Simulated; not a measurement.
# Band-structure calculation of AgI

System: AgI (P6₃mc, 4 atoms in the cell).
Method: DFT, r2SCAN, plane waves, PAW, no spin polarisation.

The structure was built on a prototype by a generator. The geometry comes from this level: r2SCAN (a point of a series of strains). It belongs to a series of runs on one base structure; here: hydrostatic strain +3.0%.

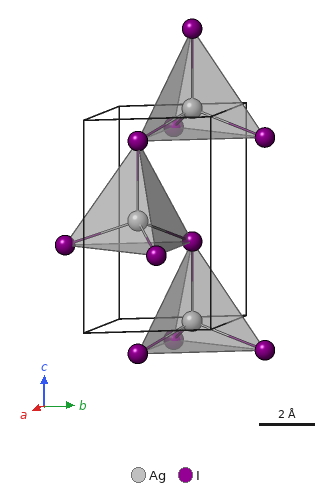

**Figure 1.** The input geometry (polyhedral view of the cell of the calculation, seen slightly off an axis; polyhedra are completed across the faces of the cell).

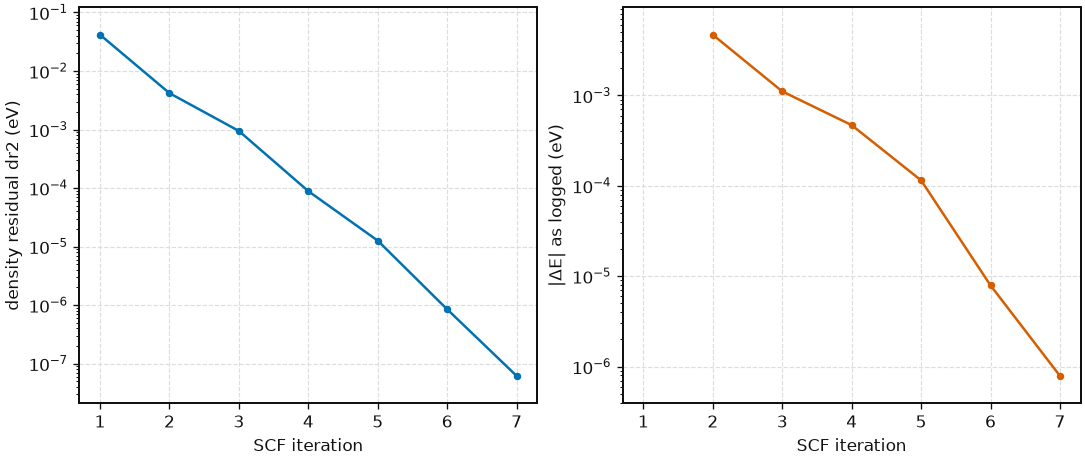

**Figure 2.** Convergence of the self-consistent field: density residual dr2 and size of the energy change against the SCF iteration. The residual falls at every step.

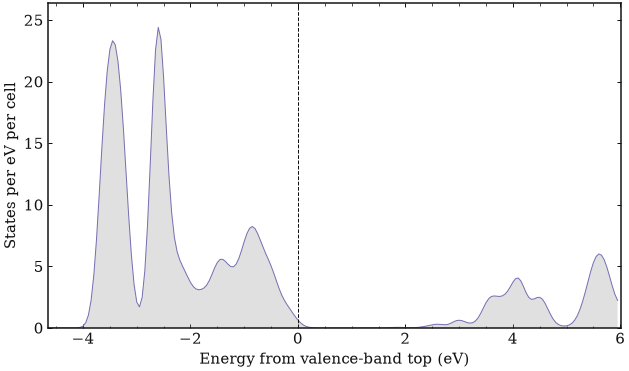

**Figure 3.** Density of states (the curve is built from the levels of the k mesh with Gaussians 0.3 eV wide, which also blur the band edges), with energies from the valence-band top. There is a gap of 1.86 eV on the k-point mesh. Small ripples come from the finite k-point mesh.

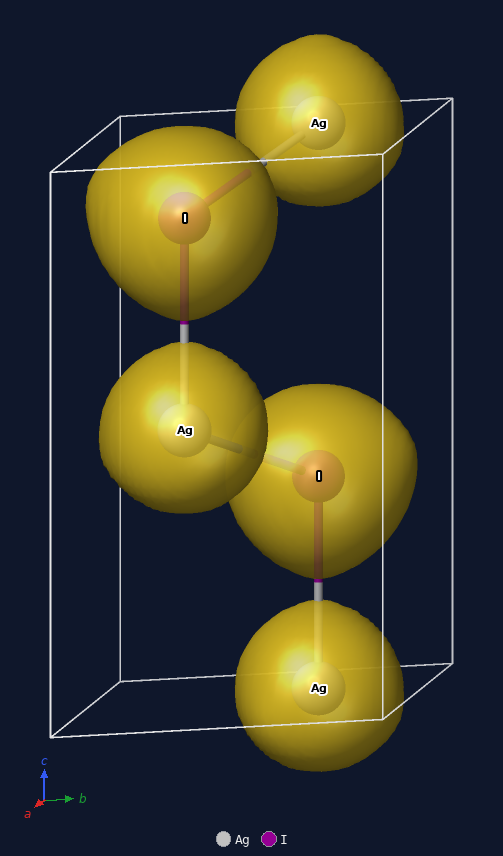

**Figure 4.** Isosurface of the valence charge density (pseudo) at 0.3 e/Å³ (yellow), seen slightly off an axis. Sticks mark near contacts. The outline is the cell set on symmetry axes. At this value the density breaks into separate islands; it holds about 85 % of the electrons treated as valence (semicore included). It is pinched off along the Ag–I (2.93 Å) contacts. On the grid the lowest density along these lines, outside the cores, is 0.25 e/Å³ (Ag–I, 2.93 Å). The plotted fields are those of the smooth pseudo-waves, so they aren't physical inside the PAW spheres.

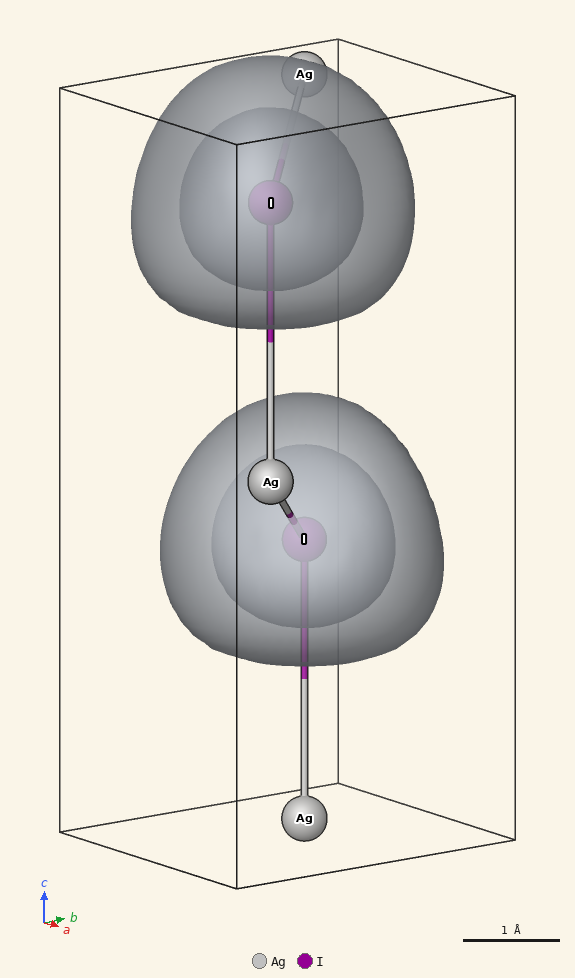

**Figure 5.** Isosurface of the electron localisation function at 0.65 (grey), seen slightly off an axis. Core shells and regions of very low density are left out. Sticks mark near contacts. The outline is the cell set on symmetry axes. Along the contacts the grid gives the following. Ag–I (2.93 Å): the ELF peaks at about 0.70 in the valence shell of I, 1.2 Å from its nucleus, and drops to about 0.10 between the two atoms.

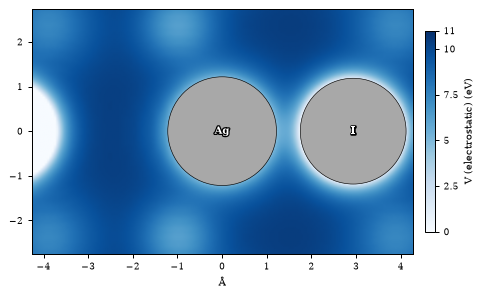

**Figure 6.** Electrostatic potential (local pseudopotential plus Hartree) felt by an electron on the (11̄0) plane of the conventional cell. Grey discs, where drawn, cover atomic cores. The section cuts through Ag and I sites. Outside the cores the potential energy rises away from the atoms and is highest about 2.7 Å from the nearest atoms; outside the discs it spans about 10 eV, and its zero is arbitrary.

The input and output of the run follow.

**Input file**
```yaml
crystal:
  lattice:
    - [4.7903979095, 0.0, 0.0]
    - [-2.3951989548, 4.1486062839, 0.0]
    - [0.0, 0.0, 7.8272756102]
  atoms:
    - { symbol: Ag, position: [0.3333333333, 0.6666666667, 4.8562e-06] }
    - { symbol: Ag, position: [0.6666666667, 0.3333333333, 0.5000048562] }
    - { symbol: I, position: [0.3333333333, 0.6666666667, 0.3749951438] }
    - { symbol: I, position: [0.6666666667, 0.3333333333, 0.8749951438] }
kpoints:
  mp_grid: { grid: [6, 6, 4] }
  band_path:
    path:
      - [0.0, 0.0, 0.0]
      - [0.5, 0.0, 0.0]
      - [0.3333333333, 0.3333333333, 0.0]
      - [0.0, 0.0, 0.5]
      - [0.5, 0.0, 0.5]
      - [0.3333333333, 0.3333333333, 0.5]
    npoints: 1
hamiltonian:
  xc: r2scan
scf:
  occupations: { method: fixed }
  n_extra_bands: 5
output:
  forces: true
  stress: true
  eigenvalues: true
  write_density: true
  write_potential: true
  elf: true
  volumetric_format: npy
```

Run as:
```bash
dft run input.yaml --threads 2 --pin off --max-ram 2211MiB --backend cpu --events-out ev --progress --plain --runs-dir out
```

**Output**
```
scf.n_extra_bands = 5 over 36 filled bands (N_el = 72.0): the run solves 41 bands
Engine: dft, x86_64-unknown-linux-gnu
Pseudopotentials: kind: paw
Pseudopotential: Ag, paw, valence charge 19, recommended cutoff 500 eV (meta_gga), Ag.paw
Pseudopotential: I, paw, valence charge 17, recommended cutoff 500 eV (meta_gga), I.paw
Functional definition: r2SCAN
  parameter k0 = 0.174
  parameter k1 = 0.065
  parameter a1 = 4.9479
  exchange = r2scan_x(k0 = k0, k1 = k1, a1 = a1)
  correlation = r2scan_c
Crystal: 4 atoms, lattice volume = 155.555 Å³
Basis set: ecut = 500 eV, 3971 PW (Γ), exchange–correlation on 144×144×240 points (64 copies of the dense FFT grid, shifted against one another)
Bands: 41, of which v1, the nominal top of the filled ones, is band 36 counted from 1 (35 counted from 0)
Symmetry: 12 space group operations
Space group: P63mc (ITA 186), of the structure as read, at distance tolerance 5.4e-5 Å
k-points: 21 of 144 (time reversal used)
Non-local potential: Ag, projectors of the file, l = 0: 3, l = 1: 2, l = 2: 2, l = 3: 1
Non-local potential: I, projectors of the file, l = 0: 2, l = 1: 2, l = 2: 2, l = 3: 2
PAW form: soft (Blöchl's): semilocal exchange-correlation on the pseudo side does not see the compensation charge
PAW frozen core: Ag, regenerated for the run's functional (the file was generated under x = pbe(κ = 0.804, μ = 0.2195149727645171), c = pbe(β = 0.06672455060314922))
PAW frozen core: I, regenerated for the run's functional (the file was generated under x = pbe(κ = 0.804, μ = 0.2195149727645171), c = pbe(β = 0.06672455060314922))
PAW one-centre angular grid: Ag, 590 points (default); XC on 160 Gauss nodes
PAW one-centre angular grid: I, 590 points (default); XC on 160 Gauss nodes
Initial density: superposition of atomic densities (neutral atoms: chi_scale 0, normalization atom), corrected by the library's trained network
Initial wavefunctions: pseudopotential atomic-orbital guess
Functional: x = r2scan, c = r2scan; τ floored in thin density (d = 2e-4 eV/Å³)
SCF iter   1: F=—  HF=-30265.079213 eV  |F-HF|=—  |Δ(HF+E_count)|=         —  Δρ=5.51e-3  dr2=4.16e-2  dr2_τ=7.28e-3  ethr=1.77e-3  ⟨swp⟩=5.2  Hψ=2856  notcnv=0  defer=63
preconditioner: auto → Resta (q_TF=auto, 2.400 Å⁻¹)  ε∞=5.1  [insulator: Δε(μ)=1.875 eV  Ē_g=8.820 eV  n_scr=34 (ndim 8)  ℏωp=17.9 eV  f_vac=0.258  ε∞_Penn≈5.1]
SCF iter   2: F=—  HF=-30265.074517 eV  |F-HF|=—  |Δ(HF+E_count)|=   4.70e-3  Δρ=2.53e-3  dr2=4.18e-3  dr2_τ=1.22e-3  ethr=5.78e-5  ⟨swp⟩=3.0  Hψ=1447  notcnv=0  defer=63
SCF iter   3: F=—  HF=-30265.075624 eV  |F-HF|=—  |Δ(HF+E_count)|=   1.11e-3  Δρ=1.04e-3  dr2=9.44e-4  dr2_τ=6.30e-5  ethr=5.81e-6  ⟨swp⟩=3.0  Hψ=1415  notcnv=0  defer=63
SCF iter   4: F=—  HF=-30265.076094 eV  |F-HF|=—  |Δ(HF+E_count)|=   4.70e-4  Δρ=1.95e-4  dr2=8.84e-5  dr2_τ=3.30e-6  ethr=1.31e-6  ⟨swp⟩=2.0  Hψ=1260  notcnv=0  defer=63
SCF iter   5: F=—  HF=-30265.076209 eV  |F-HF|=—  |Δ(HF+E_count)|=   1.15e-4  Δρ=6.83e-5  dr2=1.26e-5  dr2_τ=2.04e-7  ethr=1.23e-7  ⟨swp⟩=2.0  Hψ=1167  notcnv=0  defer=62
SCF iter   6: F=—  HF=-30265.076217 eV  |F-HF|=—  |Δ(HF+E_count)|=   7.91e-6  Δρ=1.85e-5  dr2=8.46e-7  dr2_τ=1.47e-8  ethr=1.75e-8  ⟨swp⟩=2.0  Hψ=1218  notcnv=0  defer=63
SCF iter   7: F=-30265.076218 eV  HF=-30265.076218 eV  |F-HF|=1.86e-8  |Δ(HF+E_count)|=   7.88e-7  Δρ=6.14e-6  dr2=6.16e-8  dr2_τ=2.48e-9  ethr=1.39e-10  ⟨swp⟩=18.2  Hψ=7191  notcnv=0
SCF 1 converged in 7 iterations: F = -30265.076218 eV  dr2 = 6.16e-8
  greatest PAW one-centre occupation: 1.002 electrons in one spin orbital (limit 2), on the Ag atom at site 1 (counted from 0), in its partial waves of l = 1
NSCF: frozen V_eff on 6 k-points
SCF converged after 7 iterations
Free energy (F): -30265.076218 eV
Harris-Foulkes:  -30265.076218 eV  (|F-HF|=1.86e-8)
Internal energy: -30265.076218 eV  (E = F + TS)
E sigma→0 (E₀):  -30265.076218 eV
Fermi energy:    4.746211 eV
--- Per-component energies (eV) ---
  E_band       = -1722.473995
  E_kinetic    = 1431.182314
  E_local      = -11598.694442  (includes V_loc(G=0)·N_el)
  E_nonlocal   = -11.443903
  E_hartree    = 5460.144936
  E_xc         = -592.926116
  E_vxc        = -797.317289  (∫ρ·V_xc dr)
  E_paw        = -17529.212535  (= ΣΔE_a)
  E_vpaw       = -1720.601261  (= ΣTr[D̂ρ^β])
  E_aug_tail   = 0.000084  (compensation charges beyond the density's cutoff)
  E_vtau       = 54.083957  (kinetic-family band-sum trace: ∫τ·v_τ [+ j·A + Jᵃ·Aᵃ] dr)
  E_ewald      = -7423.254040
  E_core_change = -0.872515  (= ΣΔE_core)
  E_smearing   = -0.000000  (= −TS)
  E_closure    = 0.000000  (closes the sum)
  Σ components = -30265.076218   (vs F -30265.076218, Δ=0.00e0)
--- Forces (eV/Å), atoms counted from 1 ---
  atom   1  Ag     0.00000000    -0.00000000    -0.00461051
  atom   2  Ag     0.00000000     0.00000000    -0.00461051
  atom   3  I      0.00000000    -0.00000000     0.00459017
  atom   4  I      0.00000000     0.00000000     0.00459017
  max |Σ_I F_I| component: 4.07e-5 eV/Å
--- Stress (GPa, compression-positive) ---
       -2.029615      -0.000000       0.000000
       -0.000000      -2.029615       0.000000
        0.000000      -0.000000      -2.061947
  P = ⅓ Tr σ = -2.0404 GPa (-20.404 kbar)
--- Band table (eV; the first three rows and the last of 21) ---
  k-point 0: bands = ["-87.7660", "-87.7660", "-50.4328", "-50.4328", "-50.4328", "-50.4328", "-50.4328", "-50.4327", "-40.5167", "-40.5166", "-40.5158", "-40.5158", "-40.5158", "-40.5158", "-40.5128", "-40.5128", "-40.5127", "-40.5127", "-7.7545", "-7.5424", "1.1518", "1.1526", "1.1526", "1.2799", "1.2799", "1.3472", "2.0900", "2.0900", "2.1568", "2.1568", "2.2278", "4.1826", "4.1826", "4.6980", "4.7462", "4.7462", "6.6111", "7.9279", "11.2290", "11.2290", "11.3949"]
  k-point 1: bands = ["-87.7660", "-87.7659", "-50.4328", "-50.4328", "-50.4328", "-50.4328", "-50.4327", "-50.4327", "-40.5167", "-40.5167", "-40.5158", "-40.5158", "-40.5158", "-40.5158", "-40.5128", "-40.5128", "-40.5127", "-40.5127", "-7.7243", "-7.5744", "1.1341", "1.1675", "1.1675", "1.2269", "1.2570", "1.2570", "2.1022", "2.1022", "2.1499", "2.1499", "2.5945", "4.1939", "4.2632", "4.2632", "4.6614", "4.6614", "7.1544", "7.9581", "10.9724", "11.2802", "11.2802"]
  k-point 2: bands = ["-87.7659", "-87.7659", "-50.4328", "-50.4328", "-50.4328", "-50.4328", "-50.4327", "-50.4327", "-40.5167", "-40.5167", "-40.5158", "-40.5158", "-40.5158", "-40.5158", "-40.5127", "-40.5127", "-40.5127", "-40.5127", "-7.6503", "-7.6503", "1.1302", "1.1302", "1.2083", "1.2083", "1.2083", "1.2083", "2.1286", "2.1286", "2.1286", "2.1286", "3.3495", "3.3495", "4.4602", "4.4602", "4.4602", "4.4602", "7.8300", "7.8300", "10.8296", "10.8296", "11.4877"]
  k-point 20: bands = ["-87.7659", "-87.7659", "-50.4329", "-50.4329", "-50.4329", "-50.4329", "-50.4327", "-50.4327", "-40.5166", "-40.5166", "-40.5159", "-40.5159", "-40.5158", "-40.5158", "-40.5127", "-40.5127", "-40.5127", "-40.5127", "-7.4903", "-7.4903", "1.2313", "1.2313", "1.3212", "1.3212", "1.5412", "1.5412", "2.0858", "2.0858", "2.2769", "2.2769", "2.3748", "2.3748", "3.1968", "3.1968", "3.8448", "3.8448", "9.1157", "9.1157", "10.8582", "10.8582", "11.0528"]
```

**File rho_z.tsv**
```
# z_ang	rho[e/angstrom^3]
# format = dft-planar-average/11
# lattice	4.790397910	0.000000000	0.000000000
# lattice	-2.395198955	4.148606284	0.000000000
# lattice	0.000000000	0.000000000	7.827275610
# sites	4
# site	47	-0.000000000	2.765737523	0.000038011
# site	47	2.395198955	1.382868761	3.913675816
# site	53	-0.000000000	2.765737523	2.935190343
# site	53	2.395198955	1.382868761	6.848828148
0.000000	1.050057e0
0.130455	9.684792e-1
0.260909	8.022826e-1
0.391364	5.956579e-1
0.521818	3.965977e-1
0.652273	2.400809e-1
0.782728	1.388745e-1
0.913182	8.453799e-2
1.043637	5.801360e-2
1.174091	4.543275e-2
1.304546	4.138359e-2
1.435001	4.324418e-2
1.565455	5.017255e-2
1.695910	6.212962e-2
1.826364	7.978337e-2
1.956819	1.037964e-1
2.087273	1.344772e-1
2.217728	1.750903e-1
2.348183	2.503119e-1
2.478637	3.873538e-1
2.609092	5.696026e-1
2.739546	7.433149e-1
2.870001	8.568812e-1
3.000456	8.854394e-1
3.130910	8.423593e-1
3.261365	7.761501e-1
3.391819	7.493363e-1
3.522274	8.042845e-1
3.652729	9.227407e-1
3.783183	1.027883e0
3.913638	1.050057e0
4.044092	9.684792e-1
4.174547	8.022826e-1
4.305002	5.956579e-1
4.435456	3.965977e-1
4.565911	2.400809e-1
4.696365	1.388745e-1
4.826820	8.453799e-2
4.957275	5.801360e-2
5.087729	4.543275e-2
5.218184	4.138359e-2
5.348638	4.324418e-2
5.479093	5.017255e-2
5.609548	6.212962e-2
5.740002	7.978337e-2
5.870457	1.037964e-1
6.000911	1.344772e-1
6.131366	1.750903e-1
6.261820	2.503119e-1
6.392275	3.873538e-1
6.522730	5.696026e-1
6.653184	7.433149e-1
6.783639	8.568812e-1
6.914093	8.854394e-1
7.044548	8.423593e-1
7.175003	7.761501e-1
7.305457	7.493363e-1
7.435912	8.042845e-1
7.566366	9.227407e-1
7.696821	1.027883e0
```

**Key numbers**

- outcome: converged
- space group (tolerance 0.01 Å): P6₃mc (186)
- electrons treated: 72
- free energy: −30265.0762 eV
- Fermi energy: 4.746 eV
- gap on the k-point mesh: 1.86 eV
- pressure: −2.04 GPa
- largest force (length of the vector): 0.005 eV/Å
- hardware: 2 threads of an x86-64 CPU, shared host
- wall time: 25 s (CPU time 48 s)
- peak memory: 0.74 GiB

Spin-orbit coupling is left out, which matters for I.
